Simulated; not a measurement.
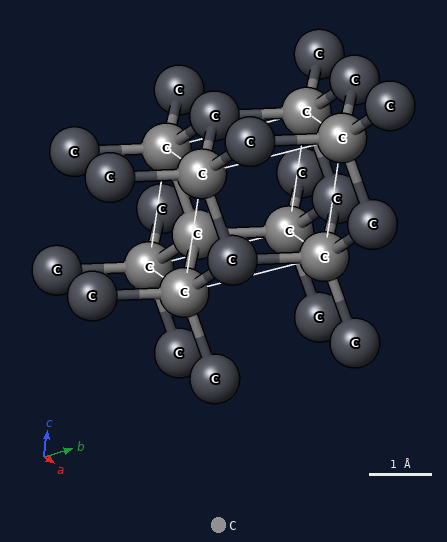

Fig. 1: The input geometry (ball-and-stick view of the cell of the calculation, seen slightly off an axis; neighbours outside the cell are drawn fainter).

## Band-structure calculation of C

C (R-3m, 2 atoms in the cell), computed with DFT, r2SCAN, plane waves, PAW, no spin polarisation.

The structure was built on a prototype by a generator. The geometry comes from this level: r2SCAN (a point of a series of strains). It belongs to a series of runs on one base structure; here: shear_111 strain -0.5%.

### The input
```yaml
crystal:
  lattice:
    - [-0.0059337471, 1.774190394, 1.774190394]
    - [1.774190394, -0.0059337471, 1.774190394]
    - [1.774190394, 1.774190394, -0.0059337471]
  atoms:
    - { symbol: C, position: [-1.6912e-05, -1.6912e-05, -1.6912e-05] }
    - { symbol: C, position: [0.250016912, 0.250016912, 0.250016912] }
kpoints:
  mp_grid: { grid: [12, 12, 12] }
  band_path:
    path:
      - [0.0, 0.0, 0.0]
      - [0.5, 0.0, 0.5]
      - [0.625, 0.25, 0.625]
      - [0.375, 0.375, 0.75]
      - [0.5, 0.5, 0.5]
      - [0.5, 0.25, 0.75]
      - [0.001302, 0.364583, 0.364583]
    npoints: 1
hamiltonian:
  xc: r2scan
scf:
  occupations: { method: fixed }
  n_extra_bands: 4
output:
  forces: true
  stress: true
  eigenvalues: true
  write_density: true
  write_potential: true
  elf: true
  volumetric_format: npy
```

Hardware: 4 threads of Arm Neoverse V1, 24 GiB of memory available, shared host.

Command:
```bash
dft run input.yaml --threads 4 --pin off --max-ram 4608MiB --backend cpu --events-out ev --progress --plain --runs-dir out
```

### Log
```
scf.n_extra_bands = 4 over 4 filled bands (N_el = 8.0): the run solves 8 bands
Engine: dft, aarch64-unknown-linux-gnu
Pseudopotentials: kind: paw
Pseudopotential: C, paw, valence charge 4, recommended cutoff 500 eV (meta_gga), C.paw
Functional definition: r2SCAN
  parameter k0 = 0.174
  parameter k1 = 0.065
  parameter a1 = 4.9479
  exchange = r2scan_x(k0 = k0, k1 = k1, a1 = a1)
  correlation = r2scan_c
Crystal: 2 atoms, lattice volume = 11.225 Å³
Basis set: ecut = 500 eV, 283 PW (Γ), exchange–correlation on 80×80×80 points (64 copies of the dense FFT grid, shifted against one another)
Bands: 8, of which v1, the nominal top of the filled ones, is band 4 counted from 1 (3 counted from 0)
Symmetry: 12 space group operations
Space group: R-3m (ITA 166), of the structure as read, at distance tolerance 2.2e-5 Å
k-points: 189 of 1728
Non-local potential: C, projectors of the file, l = 0: 2, l = 1: 2, l = 2: 1
PAW form: soft (Blöchl's): semilocal exchange-correlation on the pseudo side does not see the compensation charge
PAW frozen core: C, regenerated for the run's functional (the file was generated under x = pbe(κ = 0.804, μ = 0.2195149727645171), c = pbe(β = 0.06672455060314922))
PAW one-centre angular grid: C, 302 points (default); XC on 239 of its mesh's 2573 points in the sphere
Initial density: superposition of atomic densities (neutral atoms: chi_scale 0, normalization atom), corrected by the library's trained network
Initial wavefunctions: pseudopotential atomic-orbital guess
Functional: x = r2scan, c = r2scan; τ floored in thin density (d = 2e-4 eV/Å³)
SCF iter   1: F=—  HF=-503.053634 eV  |F-HF|=—  |Δ(HF+E_count)|=         —  Δρ=8.87e-3  dr2=2.39e-3  dr2_τ=3.93e-1  ethr=1.77e-3  ⟨swp⟩=4.0  Hψ=9115  notcnv=0  defer=265
preconditioner: auto → none  [insulator: Δε(μ)=4.334 eV  Ē_g=20.943 eV  n_scr=0 (ndim 8)  ℏωp=31.3 eV  f_vac=0.000  ε∞_Penn≈3.2]
SCF iter   2: F=—  HF=-503.110359 eV  |F-HF|=—  |Δ(HF+E_count)|=   5.67e-2  Δρ=5.58e-3  dr2=9.67e-4  dr2_τ=5.89e-5  ethr=2.99e-5  ⟨swp⟩=2.7  Hψ=4345  notcnv=0  defer=360
SCF iter   3: F=—  HF=-503.110388 eV  |F-HF|=—  |Δ(HF+E_count)|=   2.88e-5  Δρ=1.82e-3  dr2=1.12e-4  dr2_τ=1.62e-5  ethr=1.21e-5  ⟨swp⟩=3.0  Hψ=2560  notcnv=0  defer=378
SCF iter   4: F=—  HF=-503.110420 eV  |F-HF|=—  |Δ(HF+E_count)|=   3.17e-5  Δρ=3.55e-4  dr2=4.21e-6  dr2_τ=2.83e-7  ethr=1.40e-6  ⟨swp⟩=1.8  Hψ=1912  notcnv=0  defer=19
SCF iter   5: F=—  HF=-503.110421 eV  |F-HF|=—  |Δ(HF+E_count)|=   1.49e-6  Δρ=8.58e-5  dr2=2.50e-7  dr2_τ=2.76e-8  ethr=5.26e-8  ⟨swp⟩=1.4  Hψ=1713  notcnv=0
SCF iter   6: F=-503.110421 eV  HF=-503.110421 eV  |F-HF|=6.82e-10  |Δ(HF+E_count)|=   1.44e-7  Δρ=5.24e-6  dr2=8.97e-10  dr2_τ=1.33e-10  ethr=1.25e-9  ⟨swp⟩=8.5  Hψ=9977  notcnv=0
SCF 1 converged in 6 iterations: F = -503.110421 eV  dr2 = 8.97e-10
  greatest PAW one-centre occupation: 0.660 electrons in one spin orbital (limit 2), on the C atom at site 1 (counted from 0), in its partial waves of l = 0
```

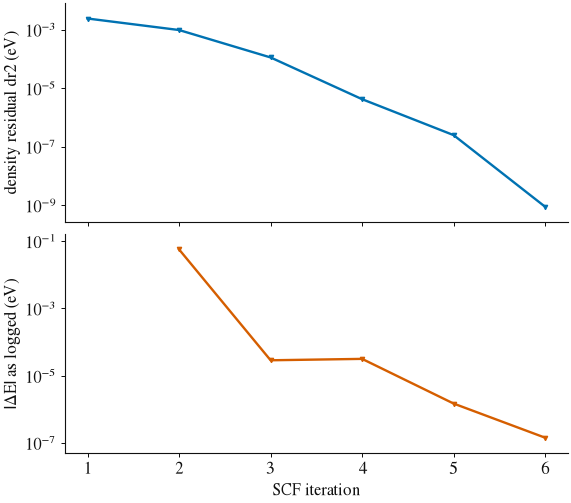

Fig. 2: Convergence of the self-consistent field: density residual dr2 and size of the energy change against the SCF iteration. The residual falls at every step.

```
NSCF: frozen V_eff on 7 k-points
SCF converged after 6 iterations
Free energy (F): -503.110421 eV
Harris-Foulkes:  -503.110421 eV  (|F-HF|=6.82e-10)
Internal energy: -503.110421 eV  (E = F + TS)
E sigma→0 (E₀):  -503.110421 eV
Fermi energy:    13.482317 eV
--- Per-component energies (eV) ---
  E_band       = 31.255511
  E_kinetic    = 184.878056
  E_local      = -120.399233  (includes V_loc(G=0)·N_el)
  E_nonlocal   = 52.651312
  E_hartree    = 26.540164
  E_xc         = -96.055448
  E_vxc        = -132.743894  (∫ρ·V_xc dr)
  E_paw        = -201.498936  (= ΣΔE_a)
  E_vpaw       = -13.214492  (= ΣTr[D̂ρ^β])
  E_aug_tail   = 0.000008  (compensation charges beyond the density's cutoff)
  E_vtau       = 7.003497  (kinetic-family band-sum trace: ∫τ·v_τ [+ j·A + Jᵃ·Aᵃ] dr)
  E_ewald      = -349.176796
  E_core_change = -0.049547  (= ΣΔE_core)
  E_smearing   = -0.000000  (= −TS)
  E_closure    = -0.000000  (closes the sum)
  Σ components = -503.110421   (vs F -503.110421, Δ=0.00e0)
--- Forces (eV/Å), atoms counted from 1 ---
  atom   1  C     -0.00436517    -0.00436517    -0.00436517
  atom   2  C      0.00436517     0.00436517     0.00436517
  max |Σ_I F_I| component: 3.64e-17 eV/Å
--- Stress (GPa, compression-positive) ---
        2.312181       1.992362       1.992362
        1.992362       2.312181       1.992362
        1.992362       1.992362       2.312181
  P = ⅓ Tr σ = 2.3122 GPa (23.122 kbar)
--- Band table (eV; the first three rows and the last of 189) ---
  k-point 0: bands = ["-9.3394", "13.4766", "13.4766", "13.4823", "19.3375", "19.3375", "19.4885", "27.5052"]
  k-point 1: bands = ["-9.1378", "12.1470", "13.1322", "13.1383", "19.7914", "19.9121", "20.1528", "27.7019"]
  k-point 2: bands = ["-8.5353", "9.4341", "12.3866", "12.3912", "20.7766", "20.8933", "21.3249", "28.2703"]
  k-point 188: bands = ["-3.2602", "-0.6726", "10.4325", "10.4325", "22.4088", "22.4088", "22.6270", "30.2703"]
```

### File bands.tsv
```
# k_distance	band_0	band_1	band_2	band_3	band_4	band_5	band_6	band_7
# fermi_ev = 13.482317
# lock_threshold_ev = 1e-6
# [0, 0, 0] at k_distance = 0.000000
# [0.5, 0, 0.5] at k_distance = 1.767778
# [0.625, 0.25, 0.625] at k_distance = 2.393827
# [0.375, 0.375, 0.75] at k_distance = 3.474552
# [0.5, 0.5, 0.5] at k_distance = 4.555277
# [0.5, 0.25, 0.75] at k_distance = 5.803191
# [0.001302, 0.364583, 0.364583] at k_distance = 7.612717
# levels_relative_to = fermi_ev
# free_energy_ev = -503.110421
# largest_residual_norms_ev = 1.090e-4 5.842e-4 7.345e-4 7.149e-4 1.086e-3 8.414e-4 1.102e-3 1.328e-3
0.000000	-22.821747	-0.005743	-0.005743	0.000000	5.855171	5.855171	6.006151	14.022910
1.767778	-13.670406	-13.630244	-6.751757	-6.680095	4.972204	5.111488	18.060573	18.073829
2.393827	-13.897635	-12.569863	-9.824480	-5.754197	5.950479	11.492276	15.359864	16.688300
3.474552	-13.897635	-12.569863	-9.824480	-5.754197	5.950479	11.492276	15.359864	16.688300
4.555277	-16.742473	-14.154908	-3.049866	-3.049866	8.926487	8.926487	9.144649	16.787965
5.803191	-12.904199	-12.814357	-8.795150	-8.792768	11.263472	11.367140	12.976285	13.136784
7.612717	-17.804956	-8.830321	-6.047761	-5.979087	4.368435	7.379539	15.915206	15.917866
```

### File v_z.tsv
```
# z_ang	v_es[eV]	v_tot[eV]
# format = dft-planar-average/11
# xc	r2scan
# density_cutoff_ev	2000
# datasets	C=:simpson_from_first_knot:soft:shift=0
# lattice	-0.005933747	1.774190394	1.774190394
# lattice	1.774190394	-0.005933747	1.774190394
# lattice	1.774190394	1.774190394	-0.005933747
# sites	2
# site	6	-0.000059910	-0.000059910	-0.000059910
# site	6	0.885671670	0.885671670	0.885671670
0.000000	-4.583236e0	-2.096091e1
0.125455	-6.296994e0	-2.331317e1
0.250909	-7.164237e0	-2.446569e1
0.376364	-7.164237e0	-2.446569e1
0.501818	-6.296994e0	-2.331317e1
0.627273	-4.583236e0	-2.096091e1
0.752727	-2.226672e0	-1.774498e1
0.878182	4.730853e-1	-1.417055e1
1.003636	3.374778e0	-1.038013e1
1.129091	6.321472e0	-6.481929e0
1.254546	8.961377e0	-2.983985e0
1.380000	1.087617e1	-5.280095e-1
1.505455	1.179564e1	5.982553e-1
1.630909	1.179564e1	5.982553e-1
1.756364	1.087617e1	-5.280095e-1
1.881818	8.961377e0	-2.983985e0
2.007273	6.321472e0	-6.481929e0
2.132727	3.374778e0	-1.038013e1
2.258182	4.730853e-1	-1.417055e1
2.383637	-2.226672e0	-1.774498e1
```

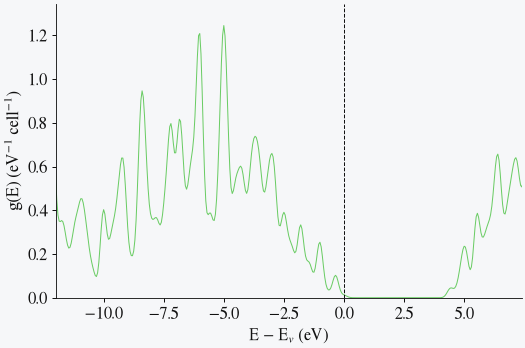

Fig. 3: Density of states (the curve is built from the levels of the k mesh with Gaussians 0.3 eV wide, which also blur the band edges), with energies from the valence-band top. There is a gap of 4.39 eV on the k-point mesh. Small ripples come from the finite k-point mesh.

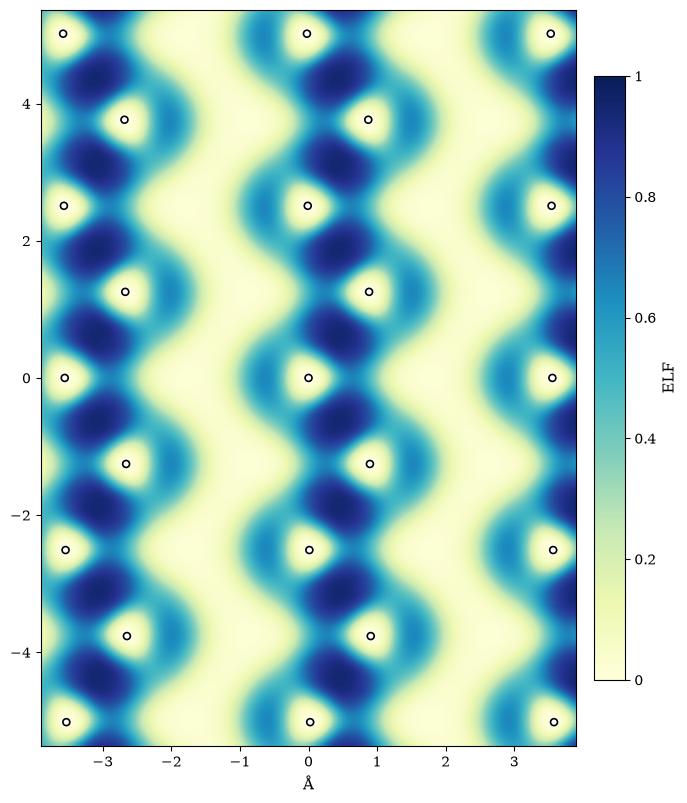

Fig. 4: ELF on the (011̄) plane of the conventional cell. Circles mark the nuclei in the plane (C). The section cuts through C sites. The plotted fields are those of the smooth pseudo-waves, so they aren't physical inside the PAW spheres.

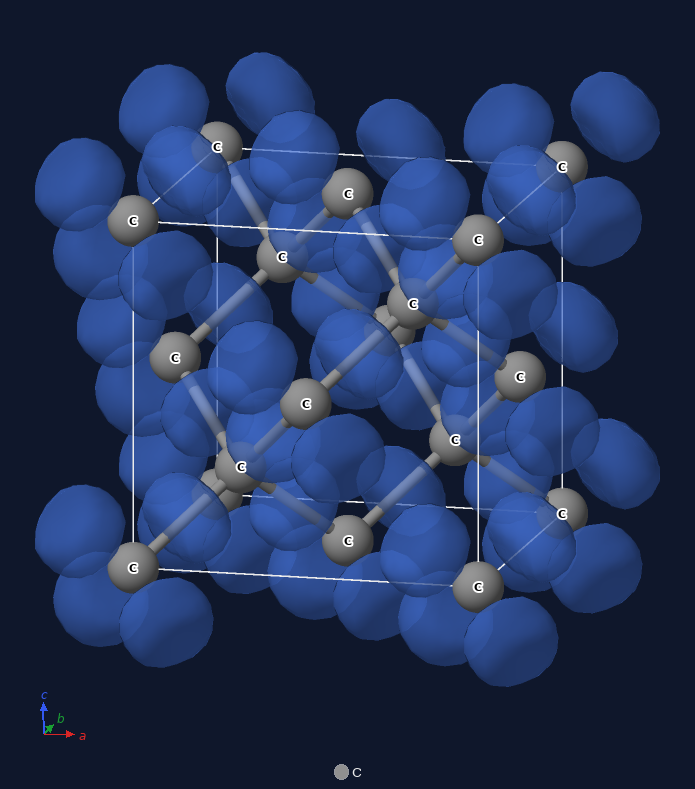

Fig. 5: Isosurface of the electron localisation function at 0.75 (blue), seen slightly off an axis. Core shells and regions of very low density are left out. Sticks mark near contacts. The outline is the cell set on symmetry axes. The ELF exceeds this value in 16 regions between bonded C–C atoms (shared pairs), counted in one cell of 8 atoms.

### Results in brief

| quantity | value |
| --- | --- |
| outcome | converged |
| space group (tolerance 0.01 Å) | R-3m (166) |
| electrons treated | 8 |
| free energy | −503.1104 eV |
| Fermi energy | 13.482 eV |
| gap on the k-point mesh | 4.39 eV |
| pressure | 2.31 GPa |
| largest force (length of the vector) | 0.008 eV/Å |
| wall time | 1.1 s (CPU time 3.6 s) |
| peak memory | 0.31 GiB |
